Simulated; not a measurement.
System: HfO₂.

How it was computed, with an electronic-structure code: relaxed lattice of one prototype by several density functionals, zero stress, symmetry kept, spin-unpolarised plane waves.

prototype anatase host; atoms in cell 6; periodic directions 3.

Predict the volume per atom by functional. The cases: PBE; r2SCAN; PBEsol.

PBEsol gives 13.924 Å³, r2SCAN 14.010 Å³ and PBE 14.328 Å³.

```json
{"functional": "PBE", "volume per atom (Å³)": "14.328", "lattice constant a (Å)": "4.019", "lattice constant c (Å)": "10.647"}
{"functional": "r2SCAN", "volume per atom (Å³)": "14.010", "lattice constant a (Å)": "3.993", "lattice constant c (Å)": "10.545"}
{"functional": "PBEsol", "volume per atom (Å³)": "13.924", "lattice constant a (Å)": "3.984", "lattice constant c (Å)": "10.529"}
```

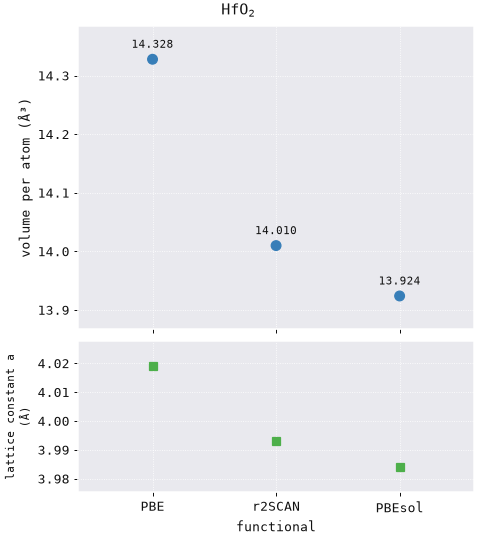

Timing: 3 timed runs behind this (inputs of 6 atoms) took 31 to 40 s of wall time each, on 2 threads of AMD EPYC 7R13 (Zen 3). The machines were shared, and the program was a development build.
